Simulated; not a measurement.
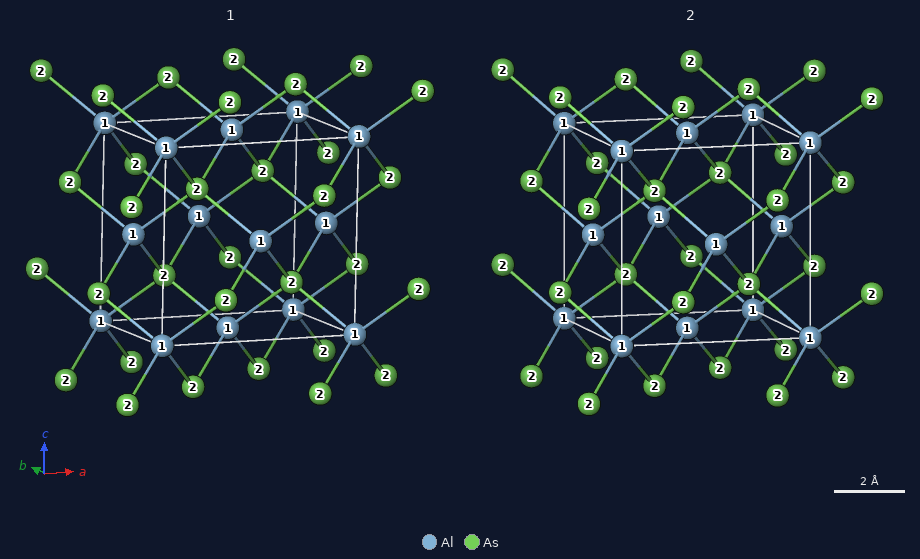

Two geometries of crystalline AlAs (built on the zincblende type) at its r2SCAN-relaxed geometry: one is the relaxed structure, the other was perturbed away from it. Style: ball-and-stick. Shown: the conventional cell (4 times the calculation's cell), slightly off an axis. Lengths and directions refer to the drawn axes.

Theory: DFT, r2SCAN, plane waves, PAW. Settings: plane-wave cutoff 500 eV; k-point mesh 8 × 8 × 8; occupations fixed; no spin polarisation.

**Which is the distorted one, and what does the distortion cost?**

Structure 1 is the perturbed one. The cell is strained by +5.0 % along [1 −1 1] and none across it (volume +5.0 %). The atoms were relaxed with r2SCAN under that strain, and this is a single point on that geometry. Near-neighbour distances before and after: Al–As 2.459 → 2.485 to 2.546 Å. The space group (tolerance 0.01 Å) goes from F-43m (No. 216) to R3m (No. 160). Energy change: +25.7 meV per atom. The pressure goes from 0.0 to −3.3 GPa. The principal stresses (compression positive) are −6.9 GPa along [1 −1 1] and −1.5 GPa across it. The forces stay under 0.01 eV/Å. The band gap goes from 1.81 to 1.70 eV.

Run times: of two timed runs behind this (r2SCAN single point; inputs of 2 atoms), the shorter needed 11 s of wall time and the longer 13 s, on 2 threads (processor not recorded). Launch command: `dft run input.yaml --threads 2 --pin off --max-ram 2211MiB --backend cpu --events-out ev --progress --plain --runs-dir out`. The program was a development build.
